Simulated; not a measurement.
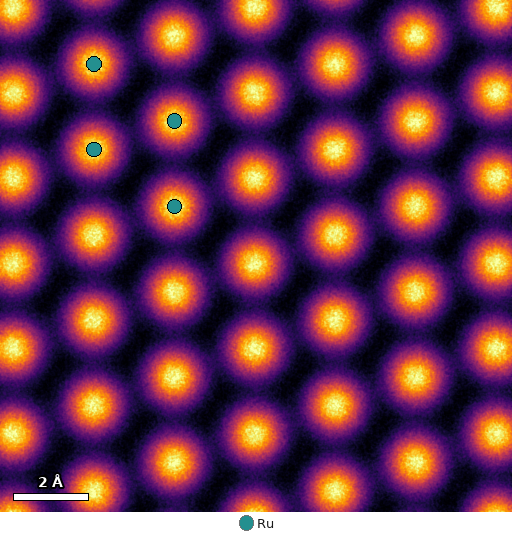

Dark-field STEM-like image of Ru (Fm-3m, No. 225) along [110]. Simulated incoherent Z contrast: every atom adds Z^1.7 spread by a probe of 1.30 Å full width; channelling and multiple scattering are left out. The probe carries 15 % of its weight in a tail 2.5 times as wide. Shot noise was added. Atomic positions: the geometry given to an electronic-structure calculation, possibly off equilibrium; the starting structure was generated, so it need not be a known form of this composition.

Coloured dots in one corner mark the columns of the model.

Describe what the image shows.

Answer. The columns repeat on a centred rectangular net of 2.69 × 3.81 Å (plane group c2mm). All columns are alike (Ru). The shortest distance between visible columns is 2.33 Å in projection. Along the beam the structure repeats every 2.69 Å (by the cell; the image doesn't show it).

Timing: the PBE single point with spin-orbit coupling behind this took 11 s (wall time) on 4 threads (processor not recorded). The program was a development build.
